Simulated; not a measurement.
# CeS: single-point calculation

The run: single-point calculation of CeS (Fm-3m, 4 atoms in the cell). Method and program: DFT PBE+U, scalar-relativistic, plane waves, PAW, Ueff = 5 eV on Ce atom 1 f; Ueff = 5 eV on Ce atom 3 f.

The structure was built on a prototype by a generator; it need not be a known phase. The run did not end well. It belongs to a series of runs on one base structure; here: antiferromagnetic site moments held at first, then free.

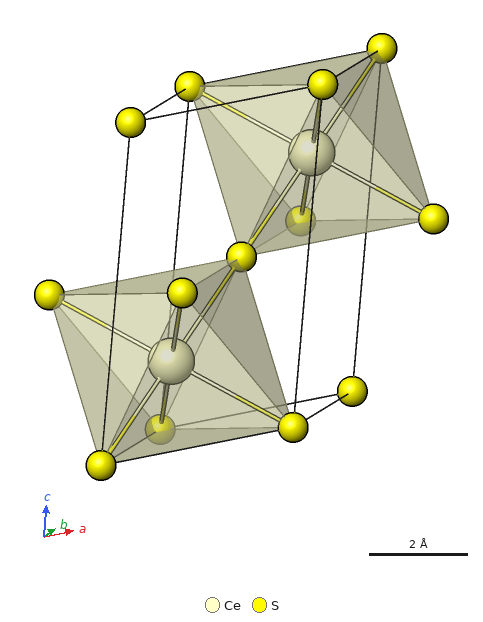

*The structure as given in the input (polyhedral view of the reduced cell, seen slightly off an axis; polyhedra are completed across the faces of the cell).*

Input:
```yaml
crystal:
  lattice:
    - [0.0, 2.88300002, 2.88300002]
    - [2.88300002, 0.0, 2.88300002]
    - [5.76600004, 5.76600004, 0.0]
  atoms:
    - { symbol: Ce, position: [0.5, 0.5, 0.25], spin: 1.14 }
    - { symbol: S, position: [0.0, 0.0, 0.0] }
    - { symbol: Ce, position: [0.5, 0.5, 0.75], spin: -1.14 }
    - { symbol: S, position: [0.0, 0.0, 0.5] }
basis:
  ecutwfc: 420
  ecutrho_ratio: 4
kpoints:
  mp_grid: { grid: [6, 6, 6] }
hamiltonian:
  xc: pbe
  hubbard:
    sites:
      - { site: 0, l: f, u_eff: 5.0, starting_ns: [{ spin: up, occupation_matrix: s0up }, { spin: down, occupation_matrix: s0down }] }
      - { site: 2, l: f, u_eff: 5.0, starting_ns: [{ spin: up, occupation_matrix: s2up }, { spin: down, occupation_matrix: s2down }] }
    occupation_matrices:
      s0up:
        matrix:
          - [0.02287, -0.01615, 0.01891, 0.01082, 0.0, 0.03077, 0.03224]
          - [-0.01615, 0.11071, -0.10626, -0.06076, 0.0, -0.1729, -0.18112]
          - [0.01891, -0.10626, 0.14449, 0.07119, 0.0, 0.20256, 0.21218]
          - [0.01082, -0.06076, 0.07119, 0.06071, 0.0, 0.11583, 0.12133]
          - [0.0, 0.0, 0.0, 0.0, 0.02, 0.0, 0.0]
          - [0.03077, -0.1729, 0.20256, 0.11583, 0.0, 0.34957, 0.34524]
          - [0.03224, -0.18112, 0.21218, 0.12133, 0.0, 0.34524, 0.38165]
      s0down:
        matrix:
          - [0.02, 0.0, 0.0, 0.0, 0.0, 0.0, 0.0]
          - [0.0, 0.02, 0.0, 0.0, 0.0, 0.0, 0.0]
          - [0.0, 0.0, 0.02, 0.0, 0.0, 0.0, 0.0]
          - [0.0, 0.0, 0.0, 0.02, 0.0, 0.0, 0.0]
          - [0.0, 0.0, 0.0, 0.0, 0.02, 0.0, 0.0]
          - [0.0, 0.0, 0.0, 0.0, 0.0, 0.02, 0.0]
          - [0.0, 0.0, 0.0, 0.0, 0.0, 0.0, 0.02]
      s2up:
        matrix:
          - [0.02, 0.0, 0.0, 0.0, 0.0, 0.0, 0.0]
          - [0.0, 0.02, 0.0, 0.0, 0.0, 0.0, 0.0]
          - [0.0, 0.0, 0.02, 0.0, 0.0, 0.0, 0.0]
          - [0.0, 0.0, 0.0, 0.02, 0.0, 0.0, 0.0]
          - [0.0, 0.0, 0.0, 0.0, 0.02, 0.0, 0.0]
          - [0.0, 0.0, 0.0, 0.0, 0.0, 0.02, 0.0]
          - [0.0, 0.0, 0.0, 0.0, 0.0, 0.0, 0.02]
      s2down:
        matrix:
          - [0.02287, -0.01615, 0.01891, 0.01082, 0.0, 0.03077, 0.03224]
          - [-0.01615, 0.11071, -0.10626, -0.06076, 0.0, -0.1729, -0.18112]
          - [0.01891, -0.10626, 0.14449, 0.07119, 0.0, 0.20256, 0.21218]
          - [0.01082, -0.06076, 0.07119, 0.06071, 0.0, 0.11583, 0.12133]
          - [0.0, 0.0, 0.0, 0.0, 0.02, 0.0, 0.0]
          - [0.03077, -0.1729, 0.20256, 0.11583, 0.0, 0.34957, 0.34524]
          - [0.03224, -0.18112, 0.21218, 0.12133, 0.0, 0.34524, 0.38165]
    ns_hold: { iters: 8 }
scf:
  occupations: { method: gaussian, width: 0.05 }
  lower_state_search: "off"
  max_iter: 150
output:
  forces: true
  stress: true
  eigenvalues: true
  populations: true
  hubbard: { sites: [{ site: 0, l: f }, { site: 2, l: f }] }
magnetization:
  spin_polarized: true
  spin_locking: { lock_spins: true, n_iters: 12 }
```

Machine: 4 threads of Arm Neoverse V2, 24 GiB of memory available, shared host.

Command:
```bash
dft run input.yaml --threads 4 --pin off --max-ram 6144MiB --backend cpu --events-out ev --progress --plain --runs-dir out
```

What the program printed:
```
Warning: crystal.symmetry: narrowed to the stabiliser of the occupation matrices — unitary ops 12 → 2, anti-unitary 12 → 2; lowered by the specified shells (site 0, l: f), (site 2, l: f); largest admitted image defect 1.1e-16, smallest excluded 6.3e-2 — at a splitting's scale: the group the occupation matrices' own texture admits
Warning: output.stress: scf.convergence.dr2_threshold = 1e-7 eV (the SCF's general default) is looser than the 4e-10 eV advised for a printed stress (1e-10 eV for each atom of the cell: 4). What an SCF threshold leaves in a stress goes as its square root, and in the free energy as the threshold itself, and one threshold admits the most on a small cell: of the crystals measured, under no hybrid functional and no lock of the moments, on runs that ended without the residual-converged pass, on stresses that held no estimate of that error, the worst erred by over 100 MPa in a component at 1e-7 eV an atom and by under 5 at 1e-10. Set scf.convergence.dr2_threshold to 4e-10 eV or tighter. The threshold is an SCF's pass mark: one that does not reach it within its budget of iterations ends unconverged, or closes short of it on a stop that the run arms, and scf.convergence.dr2_threshold's page says what that costs each kind of run
Ce: projections on atomic orbitals take those of the free atom [Kr 4d10] 4f1 5s2 5p6 5d1 6s2, of charge +0.00 (hamiltonian.pseudopotentials.projection_atoms); the dataset's partial waves leave at most 1.4e-5 of an orbital's norm unspanned inside its sphere
S: projections on atomic orbitals take those of the free atom [Ne] 3s2 3p4, of charge +0.00 (hamiltonian.pseudopotentials.projection_atoms); the dataset's partial waves leave at most 1.6e-7 of an orbital's norm unspanned inside its sphere
band count auto-derived: 37, from the close of a first SCF at 24 (N_el = 36.0; filled up to band 18; 24 by the electrons, moments and atoms)
Engine: dft, aarch64-unknown-linux-gnu
Pseudopotentials: kind: paw
Pseudopotential: Ce, paw, valence charge 12, recommended cutoff 420 eV (normal), Ce.paw
Pseudopotential: S, paw, valence charge 6, recommended cutoff 420 eV (normal), S.paw
Functional definition: PBE
  parameter kappa = 0.804
  parameter beta = 0.06672455060314922
  exchange = pbe_x(kappa = kappa, mu = beta*pi^2/3)
  correlation = pbe_c(beta = beta)
Crystal: 4 atoms, lattice volume = 95.850 Å³
Basis set: ecut = 420 eV, 1901 PW (Γ), exchange–correlation on 60×60×120 points (8 copies of the dense FFT grid, shifted against one another)
Bands: 24, of which v1, the nominal top of the filled ones, is band 18 counted from 1 (17 counted from 0)
Symmetry: 2 space group operations
k-points: 112 of 216
Non-local potential: Ce, projectors of the file, l = 0: 3, l = 1: 2, l = 2: 2, l = 3: 3
Non-local potential: S, projectors of the file, l = 0: 2, l = 1: 2, l = 2: 2
PAW form: soft (Blöchl's): semilocal exchange-correlation on the pseudo side does not see the compensation charge
PAW one-centre angular grid: Ce, 590 points (default); XC on 64 Gauss nodes
PAW one-centre angular grid: S, 110 points (default); XC on 64 Gauss nodes
Initial density: superposition of atomic densities (chi_scale 0.1, normalization cell, long waves kept (reshape's long-wave potential 0.00 eV rms))
Starting moments: Σ|m| = 2.28 μB on 2 of 4 sites
Initial wavefunctions: pseudopotential atomic-orbital guess
Functional: x = pbe(κ = 0.804, μ = 0.2195149727645171), c = pbe(β = 0.06672455060314922)
SCF iter   1: F=—  HF=-14963.295696 eV  |F-HF|=—  |Δ(HF+E_count)|=         —  Δρ=7.28e-2 (↑7.28e-2 ↓7.28e-2)  dr2=4.33e0  dr2_m=1.48e0  M=-0.000 μB ∫|m|=2.574 μB  β_m=0.30  ethr=3.10e-3  ⟨swp⟩=8.3  Hψ=30179  notcnv=0  defer=3
preconditioner: auto → Kerker (q_TF=auto, 2.317 Å⁻¹)  [metal: Δε(μ)=0.051 eV  Ē_g=12.577 eV  σ=0.050 eV  W_gap=0.49  n_scr=22 (ndim 8)  ℏωp=21.5 eV  f_vac=0.002  D(μ)=1.11/eV (n_scr^D=2)]
spin=Collinear: Kerker preconditioning applied to the charge; magnetization (m = ρ↑ − ρ↓) channel mixes plain (no charge-response kernel on spin).
SCF iter   2: F=—  HF=-14962.358169 eV  |F-HF|=—  |Δ(HF+E_count)|=   9.38e-1  Δρ=5.21e-2 (↑5.21e-2 ↓5.21e-2)  dr2=1.69e0  dr2_m=9.55e-1  M=0.000 μB ∫|m|=2.582 μB  β_m=0.65  ethr=3.10e-3  ⟨swp⟩=4.7  Hψ=12035  notcnv=0  defer=314
SCF iter   3: F=—  HF=-14961.825955 eV  |F-HF|=—  |Δ(HF+E_count)|=   5.32e-1  Δρ=4.33e-3 (↑4.33e-3 ↓4.32e-3)  dr2=3.89e-2  dr2_m=6.28e-3  M=-0.000 μB ∫|m|=2.314 μB  β_m=0.62  ethr=3.10e-3  ⟨swp⟩=6.7  Hψ=17055  notcnv=0  defer=330
SCF iter   4: F=—  HF=-14961.816494 eV  |F-HF|=—  |Δ(HF+E_count)|=   9.46e-3  Δρ=1.64e-3 (↑1.63e-3 ↓1.64e-3)  dr2=5.36e-3  dr2_m=4.85e-4  M=-0.000 μB ∫|m|=2.347 μB  β_m=0.81  ethr=1.08e-4  ⟨swp⟩=6.9  Hψ=16159  notcnv=0  defer=343
SCF iter   5: F=—  HF=-14961.827410 eV  |F-HF|=—  |Δ(HF+E_count)|=   1.09e-2  Δρ=6.44e-4 (↑6.43e-4 ↓6.44e-4)  dr2=8.65e-4  dr2_m=1.85e-4  M=-0.000 μB ∫|m|=2.357 μB  β_m=0.90  ethr=1.49e-5  ⟨swp⟩=5.1  Hψ=12722  notcnv=0  defer=334
SCF iter   6: F=—  HF=-14961.825202 eV  |F-HF|=—  |Δ(HF+E_count)|=   2.21e-3  Δρ=1.37e-4 (↑1.37e-4 ↓1.37e-4)  dr2=8.62e-5  dr2_m=1.91e-6  M=0.000 μB ∫|m|=2.349 μB  β_m=0.95  ethr=2.40e-6  ⟨swp⟩=4.3  Hψ=11353  notcnv=0  defer=322
SCF iter   7: F=—  HF=-14961.825393 eV  |F-HF|=—  |Δ(HF+E_count)|=   1.91e-4  Δρ=4.90e-5 (↑4.90e-5 ↓4.86e-5)  dr2=5.50e-6  dr2_m=4.05e-7  M=-0.000 μB ∫|m|=2.347 μB  β_m=0.98  ethr=2.40e-7  ⟨swp⟩=2.2  Hψ=9372  notcnv=0  defer=321
SCF iter   8: F=—  HF=-14961.825265 eV  |F-HF|=—  |Δ(HF+E_count)|=   1.27e-4  Δρ=2.08e-5 (↑2.03e-5 ↓2.08e-5)  dr2=4.64e-7  dr2_m=2.21e-7  M=0.000 μB ∫|m|=2.347 μB  β_m=0.99  ethr=1.53e-8  ⟨swp⟩=3.9  Hψ=8660  notcnv=0  defer=319
SCF iter   9: F=—  HF=-14961.825350 eV  |F-HF|=—  |Δ(HF+E_count)|=   8.46e-5  Δρ=5.07e-6 (↑5.07e-6 ↓4.85e-6)  dr2=2.31e-8  dr2_m=1.47e-8  M=-0.000 μB ∫|m|=2.347 μB  β_m=0.99  ethr=1.29e-9  ⟨swp⟩=2.6  Hψ=9093  notcnv=0  defer=319
Mixer restart at iter 9: flushing history
SCF iter  10: F=—  HF=-14961.825350 eV  |F-HF|=—  |Δ(HF+E_count)|=         —  Δρ=3.68e-6 (↑3.68e-6 ↓3.68e-6)  dr2=3.01e-8  dr2_m=3.87e-9  M=0.000 μB ∫|m|=2.347 μB  β_m=0.99  ethr=6.43e-11  ⟨swp⟩=3.1  Hψ=9614  notcnv=0  defer=319
SCF iter  11: F=—  HF=-14961.872374 eV  |F-HF|=—  |Δ(HF+E_count)|=   4.70e-2  Δρ=1.51e-3 (↑1.51e-3 ↓1.51e-3)  dr2=1.68e-3  dr2_m=1.00e-3  M=-0.000 μB ∫|m|=2.348 μB  β_m=0.58  ethr=6.43e-11  ⟨swp⟩=10.1  Hψ=24454  notcnv=0  defer=321
SCF iter  12: F=—  HF=-14961.889831 eV  |F-HF|=—  |Δ(HF+E_count)|=   1.75e-2  Δρ=1.49e-3 (↑1.49e-3 ↓1.49e-3)  dr2=1.50e-3  dr2_m=1.07e-3  M=-0.000 μB ∫|m|=2.348 μB  β_m=0.05  ethr=6.43e-11  ⟨swp⟩=8.9  Hψ=26509  notcnv=0  defer=318
SCF iter  13: F=—  HF=-14961.897754 eV  |F-HF|=—  |Δ(HF+E_count)|=   7.92e-3  Δρ=7.96e-4 (↑7.96e-4 ↓7.96e-4)  dr2=3.55e-4  dr2_m=3.51e-4  M=0.000 μB ∫|m|=2.347 μB  β_m=0.01  ethr=6.43e-11  ⟨swp⟩=8.6  Hψ=28599  notcnv=0  defer=320
SCF iter  14: F=—  HF=-14961.919344 eV  |F-HF|=—  |Δ(HF+E_count)|=         —  Δρ=1.29e-3 (↑1.29e-3 ↓1.29e-3)  dr2=6.29e-4  dr2_m=1.15e-3  M=0.000 μB ∫|m|=2.301 μB  β_m=0.01  ethr=6.43e-11  ⟨swp⟩=9.4  Hψ=29815  notcnv=0  defer=321
SCF iter  15: F=—  HF=-14961.944430 eV  |F-HF|=—  |Δ(HF+E_count)|=         —  Δρ=1.24e-3 (↑1.24e-3 ↓1.24e-3)  dr2=7.09e-4  dr2_m=1.05e-3  M=-0.000 μB ∫|m|=2.257 μB  β_m=0.02  ethr=6.43e-11  ⟨swp⟩=9.5  Hψ=29990  notcnv=0  defer=317
SCF iter  16: F=—  HF=-14961.978459 eV  |F-HF|=—  |Δ(HF+E_count)|=         —  Δρ=1.60e-3 (↑1.60e-3 ↓1.60e-3)  dr2=1.93e-3  dr2_m=1.61e-3  M=-0.000 μB ∫|m|=2.216 μB  β_m=0.57  ethr=6.43e-11  ⟨swp⟩=9.7  Hψ=33468  notcnv=0  defer=317
Mixer restart at iter 16: flushing history
magnetisation lock released at iteration 16: constraint 0 (per_site) let go, since its release ramp ended; its penalty field is off from this iteration on; site 0, the furthest off its target of the 2 held (judged on the first density named): moment +1.001 μB on the last held iteration's output density (held at 0.33 of λ) and +1.031 μB on this iteration's input density, against a target of +1.140 μB
SCF iter  17: F=—  HF=-14961.990653 eV  |F-HF|=—  |Δ(HF+E_count)|=   1.22e-2  Δρ=1.18e-3 (↑1.18e-3 ↓1.18e-3)  dr2=9.03e-4  dr2_m=7.29e-4  M=0.000 μB ∫|m|=2.199 μB  β_m=0.79  ethr=5.36e-6  ⟨swp⟩=4.3  Hψ=11911  notcnv=0  defer=324
SCF iter  18: F=—  HF=-14962.009633 eV  |F-HF|=—  |Δ(HF+E_count)|=   1.90e-2  Δρ=9.68e-4 (↑9.68e-4 ↓9.68e-4)  dr2=5.63e-4  dr2_m=5.02e-4  M=-0.000 μB ∫|m|=2.178 μB  β_m=0.30  ethr=2.51e-6  ⟨swp⟩=5.9  Hψ=14313  notcnv=0  defer=331
SCF iter  19: F=—  HF=-14962.023277 eV  |F-HF|=—  |Δ(HF+E_count)|=   1.36e-2  Δρ=7.36e-4 (↑7.36e-4 ↓7.36e-4)  dr2=2.95e-4  dr2_m=3.17e-4  M=-0.000 μB ∫|m|=2.172 μB  β_m=0.33  ethr=1.56e-6  ⟨swp⟩=5.9  Hψ=14588  notcnv=0  defer=336
SCF iter  20: F=—  HF=-14962.036242 eV  |F-HF|=—  |Δ(HF+E_count)|=   1.30e-2  Δρ=4.92e-4 (↑4.92e-4 ↓4.92e-4)  dr2=1.54e-4  dr2_m=1.31e-4  M=0.000 μB ∫|m|=2.175 μB  β_m=0.97  ethr=8.18e-7  ⟨swp⟩=6.5  Hψ=15758  notcnv=0  defer=348
SCF iter  21: F=—  HF=-14962.044395 eV  |F-HF|=—  |Δ(HF+E_count)|=   8.15e-3  Δρ=2.51e-4 (↑2.51e-4 ↓2.51e-4)  dr2=3.06e-5  dr2_m=3.34e-5  M=-0.000 μB ∫|m|=2.174 μB  β_m=0.99  ethr=4.28e-7  ⟨swp⟩=7.4  Hψ=21271  notcnv=0  defer=376
SCF iter  22: F=—  HF=-14962.042871 eV  |F-HF|=—  |Δ(HF+E_count)|=   1.52e-3  Δρ=3.56e-4 (↑3.56e-4 ↓3.56e-4)  dr2=7.34e-5  dr2_m=5.77e-5  M=0.000 μB ∫|m|=2.179 μB  β_m=0.74  ethr=8.49e-8  ⟨swp⟩=6.9  Hψ=20422  notcnv=0  defer=351
SCF iter  23: F=—  HF=-14962.045125 eV  |F-HF|=—  |Δ(HF+E_count)|=   2.25e-3  Δρ=1.13e-4 (↑1.13e-4 ↓1.13e-4)  dr2=6.84e-6  dr2_m=6.14e-6  M=0.000 μB ∫|m|=2.176 μB  β_m=0.87  ethr=8.49e-8  ⟨swp⟩=5.5  Hψ=15559  notcnv=0  defer=340
SCF iter  24: F=—  HF=-14962.045389 eV  |F-HF|=—  |Δ(HF+E_count)|=   2.64e-4  Δρ=4.45e-5 (↑4.45e-5 ↓4.45e-5)  dr2=1.21e-6  dr2_m=9.00e-7  M=-0.000 μB ∫|m|=2.175 μB  β_m=0.93  ethr=1.90e-8  ⟨swp⟩=5.1  Hψ=13573  notcnv=0  defer=338
SCF iter  25: F=—  HF=-14962.045157 eV  |F-HF|=—  |Δ(HF+E_count)|=   2.32e-4  Δρ=1.84e-4 (↑1.84e-4 ↓1.84e-4)  dr2=2.11e-5  dr2_m=1.53e-5  M=0.000 μB ∫|m|=2.173 μB  β_m=0.62  ethr=3.36e-9  ⟨swp⟩=7.3  Hψ=17752  notcnv=0  defer=330  recentre
SCF iter  26: F=—  HF=-14962.045705 eV  |F-HF|=—  |Δ(HF+E_count)|=   5.48e-4  Δρ=7.27e-5 (↑7.27e-5 ↓7.27e-5)  dr2=3.11e-6  dr2_m=2.81e-6  M=-0.000 μB ∫|m|=2.172 μB  β_m=0.27  ethr=3.36e-9  ⟨swp⟩=6.3  Hψ=15952  notcnv=0  defer=330
SCF iter  27: F=—  HF=-14962.045862 eV  |F-HF|=—  |Δ(HF+E_count)|=   1.57e-4  Δρ=1.48e-4 (↑1.48e-4 ↓1.48e-4)  dr2=9.07e-6  dr2_m=1.38e-5  M=-0.000 μB ∫|m|=2.171 μB  β_m=0.27  ethr=3.36e-9  ⟨swp⟩=7.0  Hψ=16147  notcnv=0  defer=331
SCF iter  28: F=—  HF=-14962.046565 eV  |F-HF|=—  |Δ(HF+E_count)|=   7.03e-4  Δρ=9.40e-5 (↑9.38e-5 ↓9.40e-5)  dr2=6.45e-6  dr2_m=4.94e-6  M=-0.000 μB ∫|m|=2.170 μB  β_m=0.76  ethr=3.36e-9  ⟨swp⟩=7.6  Hψ=19680  notcnv=0  defer=333
SCF iter  29: F=—  HF=-14962.046946 eV  |F-HF|=—  |Δ(HF+E_count)|=   3.81e-4  Δρ=1.18e-4 (↑1.18e-4 ↓1.18e-4)  dr2=7.24e-6  dr2_m=7.28e-6  M=-0.000 μB ∫|m|=2.170 μB  β_m=0.88  ethr=3.36e-9  ⟨swp⟩=7.5  Hψ=19502  notcnv=0  defer=333  recentre
SCF iter  30: F=—  HF=-14962.047080 eV  |F-HF|=—  |Δ(HF+E_count)|=   1.33e-4  Δρ=1.36e-4 (↑1.36e-4 ↓1.36e-4)  dr2=8.30e-6  dr2_m=9.64e-6  M=-0.000 μB ∫|m|=2.170 μB  β_m=0.94  ethr=3.36e-9  ⟨swp⟩=6.9  Hψ=15769  notcnv=0  defer=333
SCF iter  31: F=—  HF=-14962.046871 eV  |F-HF|=—  |Δ(HF+E_count)|=   2.09e-4  Δρ=7.82e-5 (↑7.82e-5 ↓7.82e-5)  dr2=3.28e-6  dr2_m=3.37e-6  M=0.000 μB ∫|m|=2.171 μB  β_m=0.29  ethr=3.36e-9  ⟨swp⟩=7.3  Hψ=17393  notcnv=0  defer=333
SCF iter  32: F=—  HF=-14962.047319 eV  |F-HF|=—  |Δ(HF+E_count)|=   4.48e-4  Δρ=8.67e-5 (↑8.67e-5 ↓8.67e-5)  dr2=3.36e-6  dr2_m=4.15e-6  M=0.000 μB ∫|m|=2.171 μB  β_m=0.80  ethr=3.36e-9  ⟨swp⟩=7.2  Hψ=17640  notcnv=0  defer=333
SCF iter  33: F=—  HF=-14962.047606 eV  |F-HF|=—  |Δ(HF+E_count)|=   2.86e-4  Δρ=1.87e-4 (↑1.87e-4 ↓1.87e-4)  dr2=1.48e-5  dr2_m=1.62e-5  M=-0.000 μB ∫|m|=2.172 μB  β_m=0.45  ethr=3.36e-9  ⟨swp⟩=8.0  Hψ=21724  notcnv=0  defer=335  recentre
SCF iter  34: F=—  HF=-14962.046595 eV  |F-HF|=—  |Δ(HF+E_count)|=   1.01e-3  Δρ=5.27e-5 (↑5.27e-5 ↓5.23e-5)  dr2=1.98e-6  dr2_m=1.55e-6  M=-0.000 μB ∫|m|=2.172 μB  β_m=1.00  ethr=3.36e-9  ⟨swp⟩=8.5  Hψ=24060  notcnv=0  defer=333
SCF iter  35: F=—  HF=-14962.046568 eV  |F-HF|=—  |Δ(HF+E_count)|=   2.65e-5  Δρ=4.48e-5 (↑4.45e-5 ↓4.48e-5)  dr2=1.10e-6  dr2_m=8.53e-7  M=0.000 μB ∫|m|=2.173 μB  β_m=0.53  ethr=3.36e-9  ⟨swp⟩=3.1  Hψ=10865  notcnv=0  defer=334  recentre
SCF iter  36: F=—  HF=-14962.046893 eV  |F-HF|=—  |Δ(HF+E_count)|=   3.25e-4  Δρ=8.11e-5 (↑8.10e-5 ↓8.11e-5)  dr2=2.75e-6  dr2_m=3.04e-6  M=-0.000 μB ∫|m|=2.174 μB  β_m=0.35  ethr=3.06e-9  ⟨swp⟩=7.4  Hψ=17245  notcnv=0  defer=333
SCF iter  37: F=—  HF=-14962.047621 eV  |F-HF|=—  |Δ(HF+E_count)|=   7.29e-4  Δρ=5.73e-5 (↑5.71e-5 ↓5.73e-5)  dr2=1.40e-6  dr2_m=1.60e-6  M=0.000 μB ∫|m|=2.175 μB  β_m=0.60  ethr=3.06e-9  ⟨swp⟩=7.5  Hψ=18551  notcnv=0  defer=333
SCF iter  38: F=—  HF=-14962.046652 eV  |F-HF|=—  |Δ(HF+E_count)|=   9.69e-4  Δρ=4.44e-5 (↑4.43e-5 ↓4.44e-5)  dr2=8.55e-7  dr2_m=8.81e-7  M=-0.000 μB ∫|m|=2.174 μB  β_m=0.86  ethr=3.06e-9  ⟨swp⟩=8.2  Hψ=20353  notcnv=0  defer=333
SCF iter  39: F=—  HF=-14962.045555 eV  |F-HF|=—  |Δ(HF+E_count)|=   1.10e-3  Δρ=5.72e-5 (↑5.72e-5 ↓5.71e-5)  dr2=1.45e-6  dr2_m=1.45e-6  M=0.000 μB ∫|m|=2.174 μB  β_m=0.26  ethr=2.38e-9  ⟨swp⟩=8.8  Hψ=23685  notcnv=0  defer=335
Error: SIGTERM received: cancelled by the caller after 39 completed SCF iterations
```

Outcome:

- outcome: stopped at the time limit
- space group (tolerance 0.01 Å): Fm-3m (225)
- wall time: 41 s (CPU time 2.7 min)
- peak memory: 0.84 GiB

The run was cut off by its time limit, so the output is incomplete. The program warns: the SCF threshold is looser than advised for the printed stress; the occupation matrices lower the symmetry.
